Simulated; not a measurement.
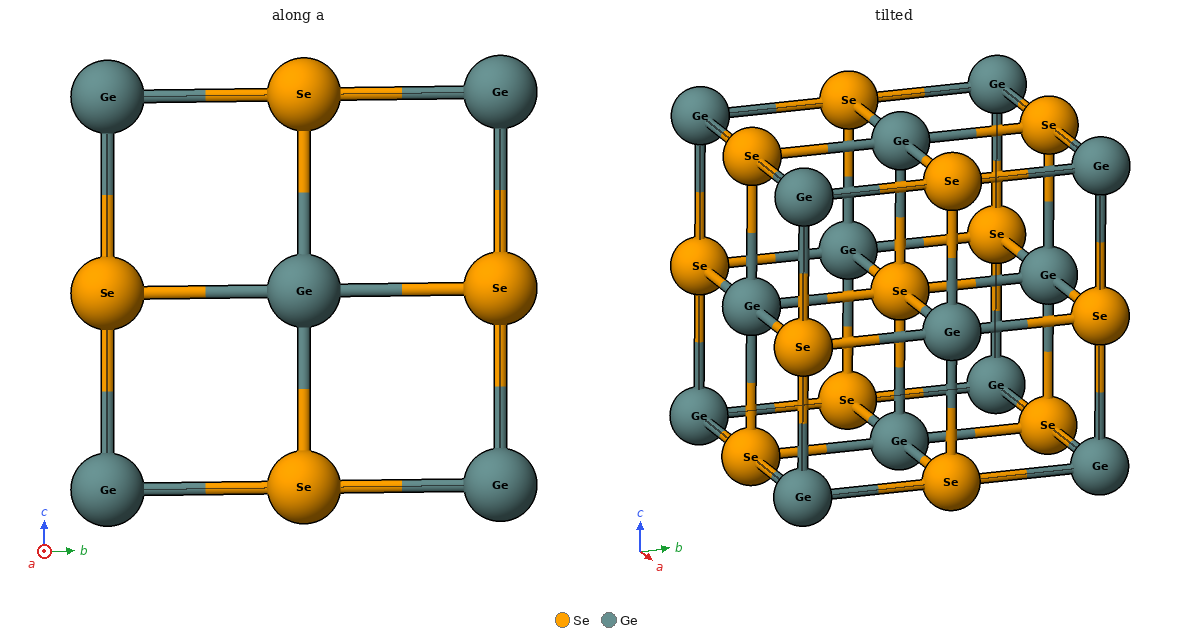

Figure: ball-and-stick view along the a axis and slightly off an axis. The edges of the drawn cell (a repeat of the simulation cell) are marked.

GeSe, a = 5.60 Å, b = 5.60 Å, c = 5.60 Å, α = 89.28°, β = 89.28°, γ = 89.28°.

Theory: DFT, r2SCAN with spin-orbit coupling, plane waves, PAW. Numerical settings: plane waves up to 500 eV, k-points about 0.24 Å⁻¹ apart, Fermi-Dirac smearing of 0.02 eV, no moments seeded, so the run stays non-magnetic, spinor wavefunctions.

Is it conducting or gapped at this level?

No gap: in this calculation bands cross the Fermi level.

State the hydrostatic pressure.

The computed pressure is 0.7 GPa (compressed: it would expand).

The structure comes from a structure type filled with these elements by a generator (whether the compound takes this form wasn't checked). The cell was then strained or its atoms displaced on purpose. An electronic-structure calculation with the program was run on it.

The run behind this (2 atoms in its input) took 12 s of wall time on one NVIDIA H100 GPU, with 2 threads of AMD EPYC 7R13 (Zen 3). The host was shared with other jobs. The program was a development build.
